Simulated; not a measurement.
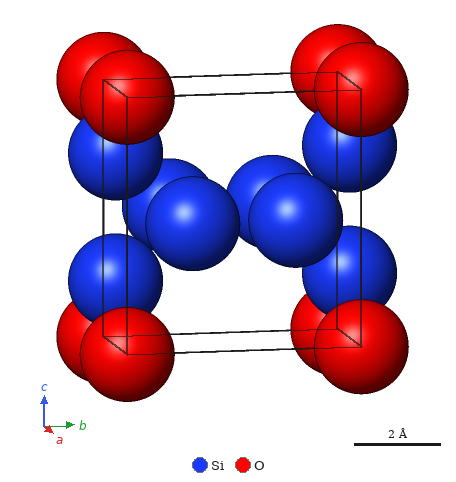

This space-filling model is shown slightly off an axis. One conventional unit cell is framed, with atoms on its boundary repeated. Cell: a = 2.68 Å, b = 5.58 Å, c = 6.08 Å, α = 90.00°, β = 90.00°, γ = 90.00°.

The initial geometry was a random cell made by a generator, so it need not be a real form of the compound. Earlier steps of the study, as a rule a relaxation of our own, may have changed the cell and positions, so they can lie some per cent off the listed ones. It went into a calculation with the program.

Caption:

Formula: Si4O. The space group is Pmmm (No. 47); the lattice is primitive orthorhombic. Atoms per cell: 5 (4 Si, 1 O).

The calculation used DFT PBE, scalar-relativistic, plane waves, PAW, with wavefunction cutoff 420 eV, k-points about 0.17 Å⁻¹ apart, Gaussian smearing of 0.1 eV, no spin polarisation.

Predict the gap.

No gap: in this calculation bands cross the Fermi level.

What net charge does each kind of atom have (Bader)?

Si -0.01 to +0.78 e; O -1.55 e.

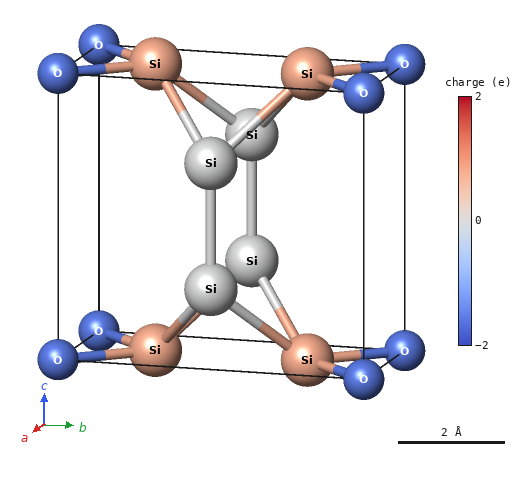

The atoms coloured by those charges. The run's cell of 5 atoms is drawn, so axes and origin can differ from the first picture.

Does the calculation find this structure at rest?

Yes. All forces vanish to within 0.01 eV/Å. The pressure is 0.0 GPa, close to zero.

The PBE single point behind this (5 atoms in its input) took 3.7 min on one thread of Intel Xeon at 2.5 GHz (Skylake/Cascade Lake), with a peak memory of 0.71 GiB. Command: `dft run input.yaml --threads 1 --pin off --max-ram 2560MiB --backend cpu --events-out ev --progress --plain --runs-dir out`. The host was shared, and the program was a development build.
